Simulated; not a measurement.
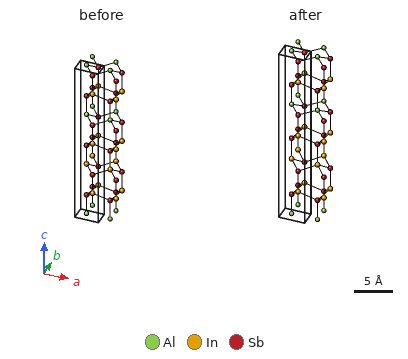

The structure of crystalline AlIn₂Sb₃ (a generated structure, set up in P3m1) (coarse preliminary run) before (left) and after (right) a relaxation, at one scale.

The picture is a ball-and-stick view of the cell of the calculation, repeated 2 × 2 × 1 with one cell outlined, seen slightly off an axis.

Method: DFT PBE, scalar-relativistic, plane waves, PAW.

The input:
```yaml
crystal:
  lattice:
    - [4.18750032, 0.0, 0.0]
    - [-2.09375016, 3.62648165, 0.0]
    - [0.0, 0.0, 20.66676524]
  atoms:
    - { symbol: Al, position: [0.33333333, 0.66666667, 0.00012608] }
    - { symbol: Al, position: [0.33333333, 0.66666667, 0.66679275] }
    - { symbol: In, position: [0.66666667, 0.33333333, 0.16679275] }
    - { symbol: In, position: [0.66666667, 0.33333333, 0.50012608] }
    - { symbol: In, position: [0.66666667, 0.33333333, 0.83345942] }
    - { symbol: In, position: [0.33333333, 0.66666667, 0.33345942] }
    - { symbol: Sb, position: [0.66666667, 0.33333333, 0.2915739] }
    - { symbol: Sb, position: [0.66666667, 0.33333333, 0.62490724] }
    - { symbol: Sb, position: [0.66666667, 0.33333333, 0.95824057] }
    - { symbol: Sb, position: [0.33333333, 0.66666667, 0.12490724] }
    - { symbol: Sb, position: [0.33333333, 0.66666667, 0.45824057] }
    - { symbol: Sb, position: [0.33333333, 0.66666667, 0.7915739] }
basis:
  ecutwfc: 420
kpoints:
  mp_grid: { grid: [6, 6, 1] }
hamiltonian:
  xc: pbe
scf:
  occupations: { method: gaussian, width: 0.1 }
  lower_state_search: "off"
output:
  forces: true
  stress: true
  eigenvalues: true
relax:
  adjacent_minimum: "off"
  f_tol: 0.04
  max_steps: 70
  cell: { stress_tol: 0.4 }
```

Launched with:
```bash
dft run input.yaml --threads 1 --pin off --max-ram 2560MiB --backend cpu --events-out ev --progress --plain --runs-dir out
```

Q: Summarise the run.

A: Sb10 moves most relative to the cell: 0.20 Å along −c. By element the largest moves are Sb 0.20 Å, In 0.14 Å, Al 0.07 Å. The drawn cell changes as follows: a = b 4.188 → 4.575 Å (+9.3 %), c 20.667 → 22.650 Å (+9.6 %); the volume changes by +30.8 %. Some distances before and after: In4–Sb8 2.579 → 2.879 Å, In3–Sb7 2.579 → 2.868 Å, In3–Sb10 2.568 → 2.837 Å, In6–Sb7 2.568 → 2.834 Å. Bond angles that change, for instance: Sb9–Al1–Sb10 109.7° → 107.1°, Al1–Sb9–In5 109.7° → 107.1°, Al1–Sb9–Al1 109.2° → 111.7°. The space group stays P3m1 (No. 156). The energy falls by 442 meV per atom in 4 accepted moves (5 points after the start). Largest force component: 1.7 eV/Å at the start, 0.034 eV/Å at the end. The pressure goes from 21.28 to 0.13 GPa. At 1 point the geometry stayed and the basis and grid were re-selected for the new cell (energy shift of 3.7 meV per atom at most each time).

The PBE cell relaxation behind this (12 atoms in its input) took 3.9 min of wall time on one thread of Intel Xeon at 2.5 GHz (Skylake/Cascade Lake), with a peak memory of 0.74 GiB. The host was shared, so the time is rough. The program was a development build.
